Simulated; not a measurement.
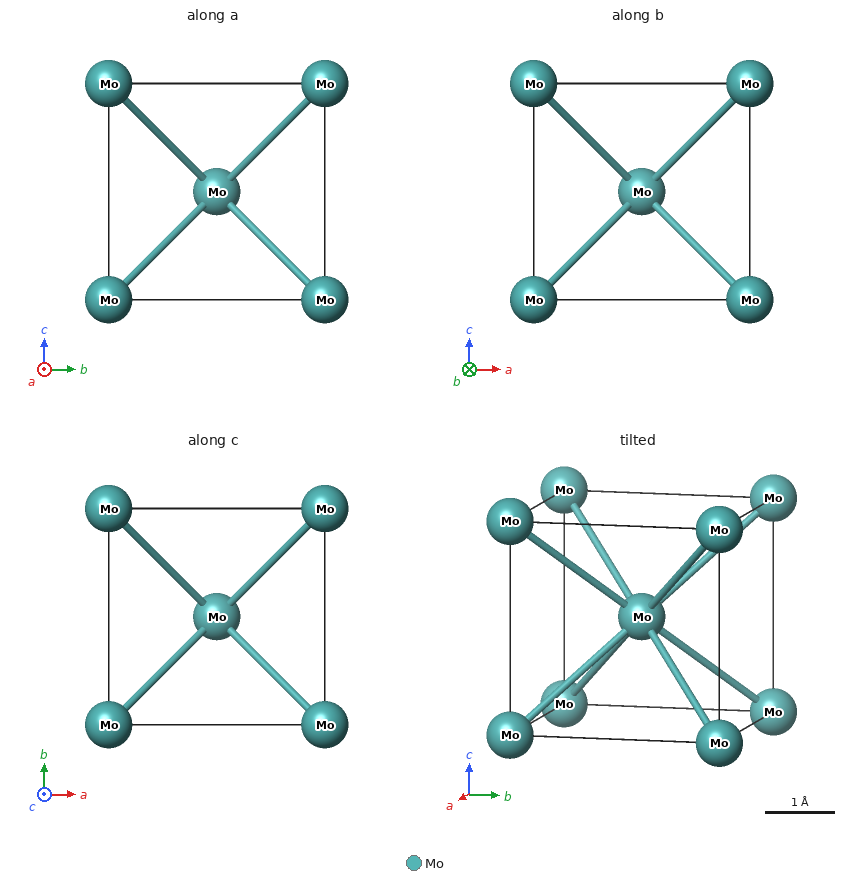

Ball-and-stick drawing of the structure, looking along the a axis, along the b axis, along the c axis and slightly off an axis. The frame is the conventional unit cell; atoms at its boundary are shown with their periodic copies.

Lattice parameters: a = 3.1586 Å, b = 3.1586 Å, c = 3.1586 Å, α = 90.000°, β = 90.000°, γ = 90.000°.

Q: Give the structure in the form of a CIF in P1 with every atom of the cell.

A:
```cif
data_structure
_symmetry_space_group_name_H-M 'P 1'
_symmetry_Int_Tables_number 1
_cell_length_a 3.1586
_cell_length_b 3.1586
_cell_length_c 3.1586
_cell_angle_alpha 90.000
_cell_angle_beta 90.000
_cell_angle_gamma 90.000
_cell_volume 31.51
loop_
_atom_site_label
_atom_site_type_symbol
_atom_site_fract_x
_atom_site_fract_y
_atom_site_fract_z
_atom_site_occupancy
Mo1 Mo 0.0000 0.0000 0.0000 1
Mo2 Mo 0.5000 0.5000 0.5000 1
```

The structure was taken from the standard structure of this element. The cell was then set to another volume. It was run through an electronic-structure code as a DFT input.

Run time: a run of the PBE single point with spin-orbit coupling behind this took 3.2 s (wall time) on 4 threads (processor not recorded). The program was a development build.
